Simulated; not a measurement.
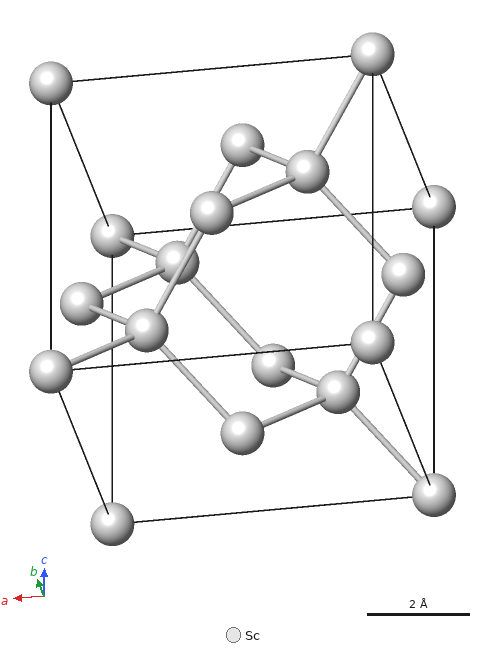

The starting point is solid Sc (a generated structure, set up in Fd-3m). A ball-and-stick model of the conventional cell (4 times the calculation's cell), seen from a free direction. Lengths and directions refer to the drawn axes.

Method: DFT, PBE, PAW with the program's default frozen-core files, scalar-relativistic. Set-up: plane-wave cutoff 420 eV; k-point mesh 10 × 10 × 10; occupations fermi dirac; smearing width 0.03 eV; no spin polarisation.

Now this is done to it. All lengths are scaled by −2.0 % (volume −5.9 %), the atoms keeping their fractional coordinates. No relaxation follows.

The input:
```yaml
crystal:
  lattice:
    - [0.0, 3.1643531195, 3.1643531195]
    - [3.1643531195, 0.0, 3.1643531195]
    - [3.1643531195, 3.1643531195, 0.0]
  atoms:
    - { symbol: Sc, position: [0.0, 0.0, 0.0] }
    - { symbol: Sc, position: [0.25, 0.25, 0.25] }
kpoints:
  mp_grid: { grid: [10, 10, 10] }
scf:
  occupations: { method: fermi_dirac, width: 0.03 }
hamiltonian:
  xc: pbe
  pseudopotentials: { kind: paw }
output:
  forces: true
  stress: true
  eigenvalues: true
  efg: { contact_densities: true }
```

Command:
```bash
dft run input.yaml --threads 1 --pin off --max-ram 2048MiB --backend cpu --events-out ev --progress --plain --runs-dir out
```

What is the effect?

It costs 5.4 meV per atom. The pressure goes from 0.0 to 1.0 GPa. All forces vanish by symmetry. Some distances before and after: Sc–Sc 2.797 → 2.740 Å. The space group stays Fd-3m (No. 227).

Drawn alike, the variant:

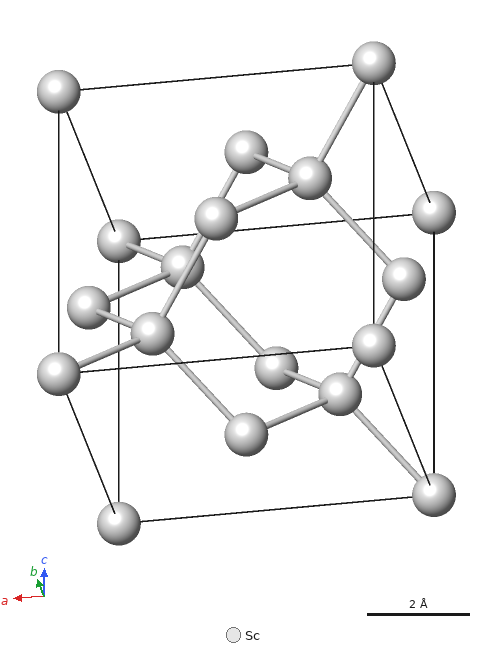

Of two timed runs behind this (inputs of 2 atoms), the shorter took 2.6 s of wall time and the longer 9.3 s, on one thread of Arm Neoverse V2. The hosts were shared, so the times are rough. The program was a development build.
